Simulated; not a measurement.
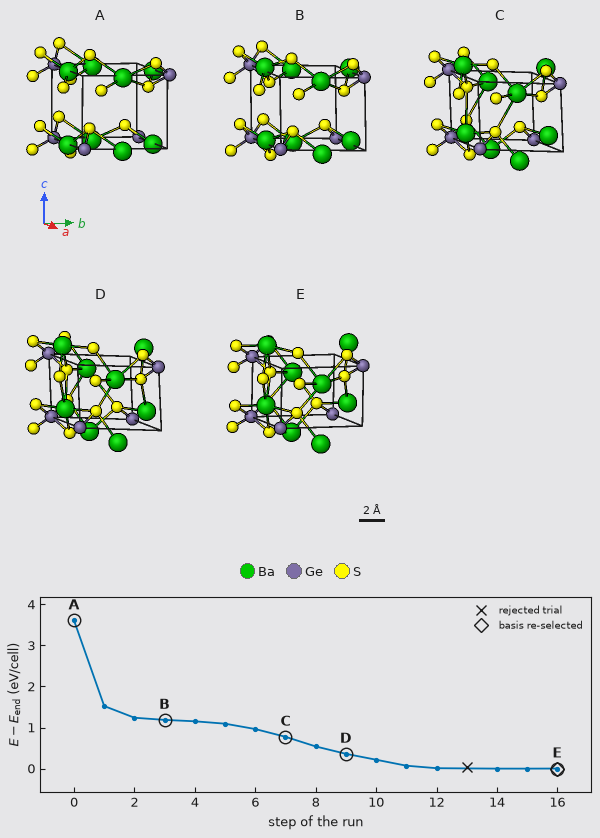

Frames of a relaxation of a crystal of Ba2GeS4 (built on the Cu2WS4-111 type type), marked on the history of the run. The picture is a ball-and-stick view of the cell of the calculation, seen slightly off an axis.

Case: shaken.

Computed with an electronic-structure code, DFT, PBEsol, plane waves, PAW. Set-up: plane-wave cutoff 420 eV; k-point mesh 2 × 2 × 4; occupations fermi dirac; smearing width 0.05 eV; no spin polarisation; cell and atoms relaxed; force threshold 0.01 eV/Å; at most 120 steps.

Describe the path.

Answer. The largest move relative to the cell is that of a Ba atom, 1.50 Å along +c. By element the largest moves are Ba 1.50 Å, S 0.73 Å, Ge 0.26 Å. Cell: a 7.381 → 6.973 Å (−5.5 %), b 7.280 → 6.974 Å (−4.2 %), c 5.986 → 4.876 Å (−18.6 %), α 92.1° → 90.0°, β 89.1° → 90.0°, γ 90.5° → 90.0°. Volume −26.2 %. Some distances before and after: Ba–S 5.690 → 3.150 Å, Ba–S 5.586 → 3.150 Å, Ba–S 5.421 → 3.150 Å, Ba–S 4.953 → 3.150 Å. New bonds form, among them: Ba–S (4.95 → 3.15 Å), Ba–S (5.42 → 3.15 Å), Ba–S (5.59 → 3.15 Å), Ba–S (5.69 → 3.15 Å). Bond angles that change, for instance: S–Ba–S 138.1° → 78.6°, S–Ba–S 122.1° → 167.9°, S–Ba–S 119.2° → 78.6°. The space group (tolerance 0.01 Å) goes from P1 (No. 1) to P-4 (No. 81). Over 14 accepted moves (16 points after the start) the energy falls by 3.609 eV per cell of the calculation. Largest force component: 7 eV/Å at the start, 0.0013 eV/Å at the end. Pressure: 3.43 GPa at the start and 0.00 GPa at the end. The line search rejected the trial step at point 13 of the run, counted from 0. The SCF was repeated once at an unchanged geometry on a basis and grid sized afresh for the cell, which shifted the energy by 2.1 meV per cell of the calculation at most. From step 0 to 3: a Ba atom moves most (0.44 Å), volume −1.2 %, energy −2.424 eV per cell of the calculation. From step 3 to 7: Ba atoms move most (0.57 Å), volume −11.8 %, energy −0.412 eV per cell of the calculation. From step 7 to 9: a Ba atom moves most (0.33 Å), volume −10.3 %, energy −0.415 eV per cell of the calculation. From step 9 to 16: a Ba atom moves most (0.39 Å), volume −5.6 %, energy −0.358 eV per cell of the calculation.

Cost: the PBEsol relaxation behind this (7 atoms in its input) needed 52 s of wall time on 4 threads of Arm Neoverse V1, with a peak memory of 0.67 GiB. Command: `dft run input.yaml --threads 4 --pin off --max-ram 4608MiB --backend cpu --events-out ev --progress --plain --runs-dir out`. The host was shared, so the time is rough. The program was a development build.
